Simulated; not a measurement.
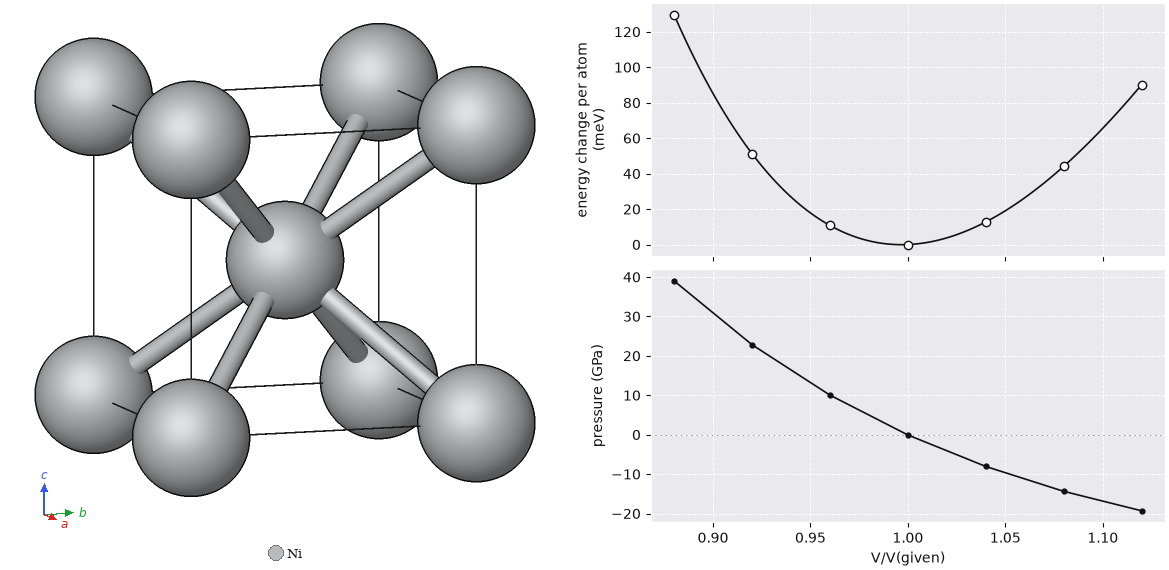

Energy change per atom and pressure against V/V(given) for Ni, space group Im-3m (No. 229). The conventional cell is drawn beside the plot.

V(given) is 10.47 Å³/atom.

A third-order Birch–Murnaghan fit gives V0 = 10.43 Å³/atom, B0 = 228 GPa and B′ = 4.9. The energy change per atom is 130 meV at V/V(given) 0.88 and 90 meV at 1.12; the lowest computed point is at V/V(given) 1.00 (0 meV), and no other minimum shows. The pressure falls from 39.01 GPa at V/V(given) 0.88 to −19.32 GPa at 1.12, and changes sign near 1.00.

Computed with an electronic-structure code: plane-wave DFT, scalar-relativistic PAW made under PBE with cores redone for the functional, no dispersion; the given relaxed cell is scaled uniformly, energy at zero smearing counts from the unscaled cell, pressure at the given Fermi-Dirac smearing is positive in compression. Level: r2SCAN, no spin polarisation.

| setting | value |
| --- | --- |
| wave cutoff | 500 eV |
| smearing width | 0.1 eV |
| k mesh | 18×18×18 |

Cell as given: a = 2.387 Å, b = 2.387 Å, c = 2.387 Å, α = 109.47°, β = 109.47°, γ = 109.47°; 1 atom.

Limits of the calculation: held non-magnetic: a magnetic state may lie lower.

Time and hardware: 7 timed runs behind this (r2SCAN equation of state) took 4.5 to 8.6 s of wall time each (median 6.3 s), on one thread of Intel Xeon Platinum 8259CL (Skylake/Cascade Lake). Launch command: `dft run input.yaml --threads 1 --pin off --max-ram 3584MiB --backend cpu --events-out ev --progress --plain --runs-dir out`. The hosts were shared with other jobs. The program was a development build.
